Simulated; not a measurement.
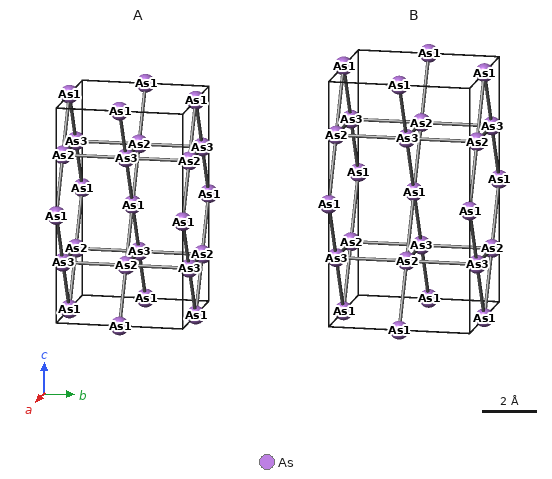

Two geometries of crystalline As (a generated structure, set up in Fmmm) (coarse preliminary run), drawn at one scale. One is the start of a relaxation, the other its converged end. Style: ball-and-stick. Shown: the conventional cell (4 times the calculation's cell), slightly off an axis. Lengths and directions refer to the drawn axes.

The calculation used DFT PBE, scalar-relativistic, plane waves, PAW. (plane-wave cutoff 420 eV; k-point mesh 6 × 6 × 6; occupations gaussian; smearing width 0.1 eV; no spin polarisation; cell and atoms relaxed; force threshold 0.04 eV/Å; at most 70 steps)

Which of the two is the end point?

Structure B is the relaxed one. No atom moves by more than 0.005 Å relative to the cell. Cell: a 4.712 → 5.361 Å (+13.8 %), b 4.830 → 5.382 Å (+11.4 %), c 8.247 → 9.409 Å (+14.1 %). Volume +44.6 %. Near-neighbour distances that change, for instance: As1–As2 2.375 → 2.707 Å, As2–As3 2.356 → 2.680 Å, As2–As3 (another image) 2.415 → 2.691 Å. The space group stays Fmmm (No. 69). The energy falls by 2.584 eV per cell of the calculation in 5 accepted moves (7 points after the start). All forces vanish by symmetry, so only the cell relaxes. Pressure: 53.92 GPa at the start and 0.11 GPa at the end. The SCF was repeated twice at an unchanged geometry on a basis and grid sized afresh for the cell, which shifted the energy by 35.1 meV per cell of the calculation at most.

The PBE cell relaxation behind this (3 atoms in its input) took 15 s of wall time on one thread of Intel Xeon 6975P-C (Granite Rapids), with a peak memory of 0.43 GiB. Command: `dft run input.yaml --threads 1 --pin off --max-ram 2560MiB --backend cpu --events-out ev --progress --plain --runs-dir out`. The host was shared, and the program was a development build.
